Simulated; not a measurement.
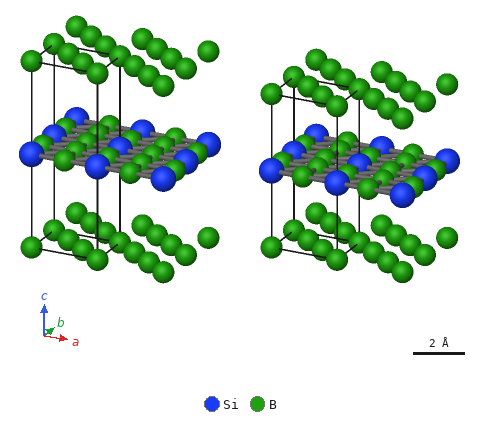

Two geometries of a crystal of SiB6 (a generated structure, set up in P-62m) (coarse preliminary run), drawn at one scale. One is the start of a relaxation, the other its converged end. The picture is a ball-and-stick view of the cell of the calculation, repeated 2 × 2 × 1 with one cell outlined, seen slightly off an axis.

The calculation used DFT PBE, scalar-relativistic, plane waves, PAW. Set-up: plane-wave cutoff 420 eV; k-point mesh 6 × 6 × 4; occupations gaussian; smearing width 0.1 eV; no spin polarisation; cell and atoms relaxed; force threshold 0.04 eV/Å; at most 70 steps.

Which one is relaxed?

The left one is the relaxed one. The largest moves relative to the cell, 0.092 Å, are those of B atoms. Si stays in place. The drawn cell changes as follows: a = b 3.618 → 3.642 Å (+0.7 %), c 6.205 → 7.534 Å (+21.4 %); the volume changes by +23.0 %. Near-neighbour distances that change, for instance: B–Si 1.718 → 1.821 Å, B–Si 1.900 → 1.821 Å, B–B 1.816 → 1.821 Å. Among the angles between lasting bonds that change: B–B–B 110.0° → 120.0°, B–B–B 170.0° → 180.0°, B–B–B 130.0° → 120.0°. The space group (tolerance 0.01 Å) goes from P-62m (No. 189) to P6/mmm (No. 191). Over 7 accepted moves (9 points after the start) the energy falls by 114 meV per atom. Largest force component: 4.5 eV/Å at the start, under 0.0001 eV/Å at the end. Pressure: 8.38 GPa at the start and 0.01 GPa at the end. At 2 points the geometry stayed and the basis and grid were re-selected for the new cell (energy shift of 6.5 meV per atom at most each time).

Timing: the PBE cell relaxation behind this (7 atoms in its input) took 32 s of wall time on one thread of Arm Neoverse V1, with a peak memory of 0.31 GiB. Command: `dft run input.yaml --threads 1 --pin off --max-ram 2560MiB --backend cpu --events-out ev --progress --plain --runs-dir out`. The host was shared with other jobs. The program was a development build.
